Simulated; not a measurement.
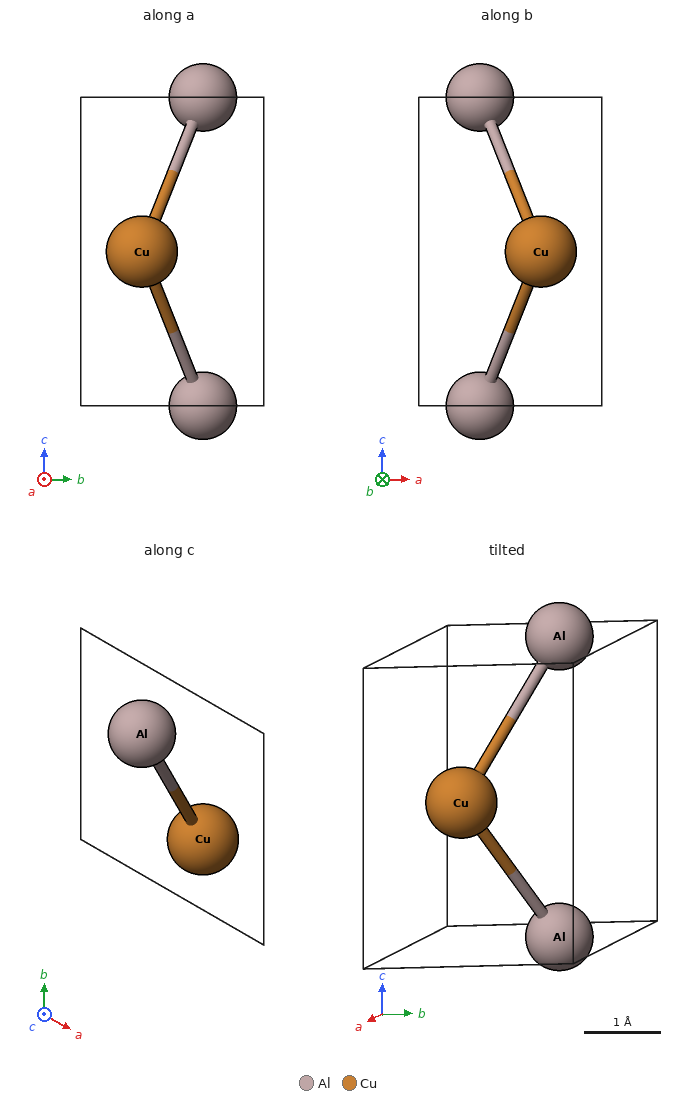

Crystal structure, ball-and-stick style, seen along the a axis, along the b axis, along the c axis and slightly off an axis. The lines enclose the conventional unit cell; boundary atoms appear with their images.

Lattice parameters: a = 2.7915 Å, b = 2.7915 Å, c = 4.0710 Å, α = 90.000°, β = 90.000°, γ = 120.000°.

**Set out the cell and atoms as a CIF in P1 with every atom of the cell.**

```cif
data_structure
_symmetry_space_group_name_H-M 'P 1'
_symmetry_Int_Tables_number 1
_cell_length_a 2.7915
_cell_length_b 2.7915
_cell_length_c 4.0710
_cell_angle_alpha 90.000
_cell_angle_beta 90.000
_cell_angle_gamma 120.000
_cell_volume 27.47
loop_
_atom_site_label
_atom_site_type_symbol
_atom_site_fract_x
_atom_site_fract_y
_atom_site_fract_z
_atom_site_occupancy
Al1 Al 0.3333 0.6667 0.0000 1
Cu1 Cu 0.6667 0.3333 0.5000 1
```

Provenance: a structure type filled with these elements by a generator (whether the compound takes this form wasn't checked). The geometry was optimised with the program, DFT PBE, scalar-relativistic, plane waves, PAW.

Timing: the PBE cell relaxation behind this (2 atoms in its input) took 87 s of wall time on one thread of Intel Xeon at 2.7 GHz, with a peak memory of 0.56 GiB. The host was shared, so the time is rough. The program was a development build.
